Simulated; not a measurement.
# Two runs on Al

System: Al (P6₃/mmc, 2 atoms in the cell).
Method of run A: DFT, LDA, PAW with the program's default frozen-core files, scalar-relativistic, no spin polarisation.

Its volume is 0.92 times that of the source entry. Text and figures count atoms from 1; the logs count them from 0 in places.

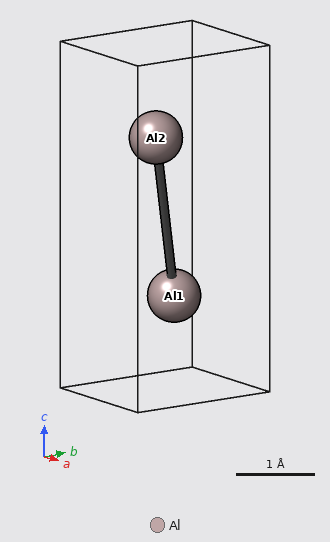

Fig. 1: The input geometry (ball-and-stick view of the cell of the calculation, seen slightly off an axis; atoms are numbered from 1 in the order of the input). An atom can appear more than once, as a periodic image. Near neighbours in the periodic cell (some may lie outside the picture): Al has 12 Al at 2.74 to 2.76 Å.

Input, run A:
```yaml
crystal:
  lattice:
    - [2.7381733671, 0.0, 0.0]
    - [-1.3690866836, 2.3713276958, 0.0]
    - [0.0, 0.0, 4.5198282357]
  atoms:
    - { symbol: Al, position: [0.3333333333, 0.6666666667, 0.25] }
    - { symbol: Al, position: [0.6666666667, 0.3333333333, 0.75] }
kpoints:
  mp_grid: { grid: [15, 15, 8] }
scf:
  occupations: { method: fermi_dirac, width: 0.08 }
hamiltonian:
  xc: lda
  pseudopotentials: { kind: paw }
output:
  forces: true
  stress: true
  write_density: true
  write_potential: true
  elf: true
  volumetric_format: npy
relax:
  f_tol: 0.005
  max_steps: 30
  cell: { stress_tol: 0.04, fix: [volume] }
```

Command:
```bash
dft run input.yaml --threads 1 --pin off --max-ram 2048MiB --backend cpu --events-out ev --progress --plain --runs-dir out
```

Hardware: 1 thread of Arm Neoverse V1, 112 GiB of memory available, shared host.

Output, shortened to warnings, some set-up lines, iterations and results (run A):
```
Basis set: ecut = 420 eV, 573 PW (Γ)
Symmetry: 24 space group operations
k-points: 135 of 1800
Initial density: superposition of atomic densities (neutral atoms: chi_scale 0, normalization atom), corrected by the library's trained network
[...]
SCF iter   1: F=—  HF=-1025.643236 eV  |F-HF|=—  |Δ(HF+E_count)|=         —  Δρ=4.70e-3  dr2=6.88e-3  ethr=1.77e-3  ⟨swp⟩=5.4  Hψ=8008  notcnv=0
SCF iter   2: F=—  HF=-1025.641544 eV  |F-HF|=—  |Δ(HF+E_count)|=   1.69e-3  Δρ=2.92e-3  dr2=2.75e-3  ethr=1.15e-4  ⟨swp⟩=1.1  Hψ=2043  notcnv=0
SCF iter   3: F=—  HF=-1025.640406 eV  |F-HF|=—  |Δ(HF+E_count)|=   1.14e-3  Δρ=1.24e-4  dr2=3.13e-6  ethr=4.59e-5  ⟨swp⟩=2.0  Hψ=1316  notcnv=0
SCF iter   4: F=—  HF=-1025.640403 eV  |F-HF|=—  |Δ(HF+E_count)|=   3.23e-6  Δρ=6.39e-6  dr2=1.02e-8  ethr=5.22e-8  ⟨swp⟩=2.0  Hψ=1253  notcnv=0
SCF iter   5: F=-1025.640403 eV  HF=-1025.640403 eV  |F-HF|=2.50e-12  |Δ(HF+E_count)|=   3.97e-9  Δρ=2.63e-7  dr2=1.20e-11  ethr=1.70e-10  ⟨swp⟩=2.2  Hψ=1347  notcnv=0
[... 13 lines ...]
SCF iter   1: F=—  HF=-1025.640488 eV  |F-HF|=—  |Δ(HF+E_count)|=         —  Δρ=2.55e-6  dr2=2.38e-10  ethr=9.32e-10  ⟨swp⟩=3.4  Hψ=11135  notcnv=0
SCF iter   2: F=—  HF=-1025.640488 eV  |F-HF|=—  |Δ(HF+E_count)|=   5.01e-9  Δρ=1.29e-6  dr2=6.01e-11  ethr=3.96e-12  ⟨swp⟩=1.6  Hψ=1085  notcnv=0
SCF iter   3: F=-1025.640488 eV  HF=-1025.640488 eV  |F-HF|=0.00e0  |Δ(HF+E_count)|=  2.50e-10  Δρ=9.38e-9  dr2=2.38e-14  ethr=1.00e-12  ⟨swp⟩=3.5  Hψ=3870  notcnv=0
SCF 4 converged in 3 iterations: F = -1025.640488 eV  dr2 = 2.38e-14
relax step   4: F+E_penalty+E_count = -1025.64048844 eV  Δ(F+E_penalty+E_count) = +5.089e-6 eV  max|allowed force component| = 2.313e-17 eV/Å  Δτ_max = 0.0000 Å  P = +8.064 …
basis re-selected at this cell: Δ(F+E_penalty+E_count) = +5.089e-6 eV, ΔP = +0.000 GPa vs the last step (what re-selecting the basis moved, of the pressure what is left beyond the Pulay correction that the steps carried, after the strain that the cell walked since its last selection, with what the …
SCF converged after 3 iterations
Free energy (F): -1025.640488 eV
Harris-Foulkes:  -1025.640488 eV  (|F-HF|=0.00e0)
Internal energy: -1025.625546 eV  (E = F + TS)
E sigma→0 (E₀):  -1025.633017 eV
Entropy (-TS):   -0.014943 eV (-7.471 meV/atom)
Fermi energy:    9.030038 eV
--- Per-component energies (eV) ---
  E_band       = 25.655758
  E_kinetic    = 49.369356
  E_local      = 22.180130  (includes V_loc(G=0)·N_el)
  E_nonlocal   = 22.591205
  E_hartree    = 0.240278
  E_xc         = -80.292181
  E_vxc        = -60.614223  (∫ρ·V_xc dr)
  E_paw        = -886.940191  (= ΣΔE_a)
  E_vpaw       = -8.351258  (= ΣTr[D̂ρ^β])
  E_aug_tail   = -0.000007  (compensation charges beyond the density's cutoff)
  E_ewald      = -152.885567
  E_core_change = 0.111433  (= ΣΔE_core)
  E_smearing   = -0.014943  (= −TS)
  E_closure    = -0.000000  (closes the sum)
  Σ components = -1025.640488   (vs F -1025.640488, Δ=0.00e0)
--- Forces (eV/Å), atoms counted from 1 ---
  atom   1  Al     0.00000000    -0.00000000     0.00000000
  atom   2  Al    -0.00000000     0.00000000     0.00000000
  max |Σ_I F_I| component: 2.31e-18 eV/Å
--- Stress (GPa, compression-positive) ---
        8.063819      -0.000000       0.000000
       -0.000000       8.063819       0.000000
        0.000000       0.000000       8.064488
  P = ⅓ Tr σ = 8.0640 GPa (80.640 kbar)
--- Relaxed structure (3 steps of the walk, 3 accepted, 1 SCFs on fresh bases) ---
  F+E_penalty+E_count = -1025.64048844 eV   max|allowed force component| = 2.313e-17 eV/Å   (the final SCF, on the basis selected at the relaxed cell)
  cell:  # Å, volume = 29.3477 Å³
    - [2.7410324792201837, 2.88976640836148e-11, 0.0]
    - [-1.3705162396351178, 2.3738037595884722, 0.0]
    - [0.0, 0.0, 4.510404081634727]
  atoms:
    - { symbol: Al, position: [0.33333333333333326, 0.6666666666666666, 0.24999999999999997] }
    - { symbol: Al, position: [0.6666666666666665, 0.33333333333333326, 0.7499999999999999] }
```

For run B the input was changed thus:
```diff
-  mp_grid: { grid: [15, 15, 8] }
+  mp_grid: { grid: [5, 5, 3] }
-  write_density: true
-  write_potential: true
-  elf: true
-  volumetric_format: npy
```

How does run B compare with run A?

The free energy of run B is 38.9 meV per atom lower, which measures how much it depends on this numerical setting. The pressure goes from 8.06 to 8.65 GPa. The SCF takes 32 iterations over all geometry steps against 15. The irreducible k-points go from 135 to 10.

Output, shortened to warnings, some set-up lines, iterations and results (run B):
```
Basis set: ecut = 420 eV, 573 PW (Γ)
Symmetry: 24 space group operations
k-points: 10 of 75
Initial density: superposition of atomic densities (neutral atoms: chi_scale 0, normalization atom), corrected by the library's trained network
[...]
SCF iter   1: F=—  HF=-1025.717369 eV  |F-HF|=—  |Δ(HF+E_count)|=         —  Δρ=4.93e-3  dr2=7.46e-3  ethr=1.77e-3  ⟨swp⟩=5.5  Hψ=627  notcnv=0
SCF iter   2: F=—  HF=-1025.715532 eV  |F-HF|=—  |Δ(HF+E_count)|=   1.84e-3  Δρ=3.09e-3  dr2=3.03e-3  ethr=1.24e-4  ⟨swp⟩=1.2  Hψ=152  notcnv=0
SCF iter   3: F=—  HF=-1025.714264 eV  |F-HF|=—  |Δ(HF+E_count)|=   1.27e-3  Δρ=1.34e-4  dr2=3.62e-6  ethr=5.05e-5  ⟨swp⟩=2.0  Hψ=97  notcnv=0
SCF iter   4: F=—  HF=-1025.714262 eV  |F-HF|=—  |Δ(HF+E_count)|=   2.56e-6  Δρ=7.54e-6  dr2=1.56e-8  ethr=6.04e-8  ⟨swp⟩=2.2  Hψ=94  notcnv=0
SCF iter   5: F=-1025.714262 eV  HF=-1025.714262 eV  |F-HF|=2.50e-12  |Δ(HF+E_count)|=   4.81e-9  Δρ=2.43e-7  dr2=7.94e-12  ethr=2.60e-10  ⟨swp⟩=2.0  Hψ=100  notcnv=0
[... 40 lines ...]
relax step   8: F+E_penalty+E_count = -1025.71823006 eV  Δ(F+E_penalty+E_count) = -6.073e-7 eV  max|allowed force component| = 4.510e-17 eV/Å  Δτ_max = 0.0000 Å  P = +8.646 …
SCF iter   1: F=—  HF=-1025.718230 eV  |F-HF|=—  |Δ(HF+E_count)|=         —  Δρ=1.45e-7  dr2=2.56e-12  ethr=1.08e-9  ⟨swp⟩=3.5  Hψ=871  notcnv=0
SCF iter   2: F=-1025.718230 eV  HF=-1025.718230 eV  |F-HF|=0.00e0  |Δ(HF+E_count)|=   1.98e-9  Δρ=7.43e-8  dr2=6.50e-13  ethr=1.00e-12  ⟨swp⟩=4.8  Hψ=213  notcnv=0
SCF 9 converged in 2 iterations: F = -1025.718230 eV  dr2 = 6.50e-13
relax step   9: F+E_penalty+E_count = -1025.71823006 eV  Δ(F+E_penalty+E_count) = -4.093e-12 eV  max|allowed force component| = 4.337e-17 eV/Å  Δτ_max = 0.0000 Å  P = +8.646 …
basis re-selected at this cell: Δ(F+E_penalty+E_count) = -4.093e-12 eV, ΔP = +0.000 GPa vs the last step (what re-selecting the basis moved, of the pressure what is left beyond the Pulay correction that the steps carried, after the strain that the cell walked since its last selection, with what the …
SCF converged after 2 iterations
Free energy (F): -1025.718230 eV
Harris-Foulkes:  -1025.718230 eV  (|F-HF|=0.00e0)
Internal energy: -1025.698299 eV  (E = F + TS)
E sigma→0 (E₀):  -1025.708265 eV
Entropy (-TS):   -0.019931 eV (-9.965 meV/atom)
Fermi energy:    9.259790 eV
--- Per-component energies (eV) ---
  E_band       = 25.571612
  E_kinetic    = 49.273155
  E_local      = 22.066258  (includes V_loc(G=0)·N_el)
  E_nonlocal   = 22.750553
  E_hartree    = 0.244642
  E_xc         = -80.315783
  E_vxc        = -60.632880  (∫ρ·V_xc dr)
  E_paw        = -886.962061  (= ΣΔE_a)
  E_vpaw       = -8.374750  (= ΣTr[D̂ρ^β])
  E_aug_tail   = -0.000008  (compensation charges beyond the density's cutoff)
  E_ewald      = -152.866488
  E_core_change = 0.111433  (= ΣΔE_core)
  E_smearing   = -0.019931  (= −TS)
  E_closure    = 0.000000  (closes the sum)
  Σ components = -1025.718230   (vs F -1025.718230, Δ=0.00e0)
--- Forces (eV/Å), atoms counted from 1 ---
  atom   1  Al    -0.00000000    -0.00000000     0.00000000
  atom   2  Al     0.00000000     0.00000000     0.00000000
  max |Σ_I F_I| component: 5.78e-18 eV/Å
--- Stress (GPa, compression-positive) ---
        8.645533       0.000000       0.000000
        0.000000       8.645533       0.000000
        0.000000       0.000000       8.646933
  P = ⅓ Tr σ = 8.6460 GPa (86.460 kbar)
--- Relaxed structure (7 steps of the walk, 6 accepted, 2 SCFs on fresh bases) ---
  F+E_penalty+E_count = -1025.71823006 eV   max|allowed force component| = 4.337e-17 eV/Å   (the final SCF, on the basis selected at the relaxed cell)
  cell:  # Å, volume = 29.3477 Å³
    - [2.7193714812352496, 2.8669299947121267e-11, 0.0]
    - [-1.3596857406424532, 2.3550447850623097, 0.0]
    - [0.0, 0.0, 4.582544990442931]
  atoms:
    - { symbol: Al, position: [0.33333333333333337, 0.6666666666666667, 0.25] }
    - { symbol: Al, position: [0.6666666666666667, 0.33333333333333337, 0.75] }
```

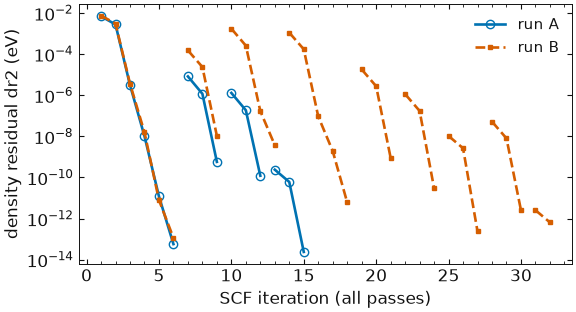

Fig. 2: Convergence of the two runs: density residual dr2 against the SCF iteration. A break in a curve parts two SCF passes. Run A takes 15 iterations in all, and run B takes 32.

The two runs side by side:

| quantity | run A | run B |
| --- | --- | --- |
| outcome | converged | converged |
| free energy per atom (eV) | −512.8202 | −512.8591 |
| energy per atom, smearing taken to zero (eV) | −512.8165 | −512.8541 |
| pressure (GPa) | 8.06 | 8.65 |
| largest force (eV/Å) | 0.000 | 0.000 |
| SCF iterations | 15 | 32 |
| irreducible k-points | 135 | 10 |
| wall time (shared host) | 6.5 s | 1.9 s |

For run A: The cell is under a pressure of 8.1 GPa at this level, so it is not at its volume of zero pressure. For run B: These settings are looser than, or depart from, a standard set-up, so the numbers are not reference values for this system.
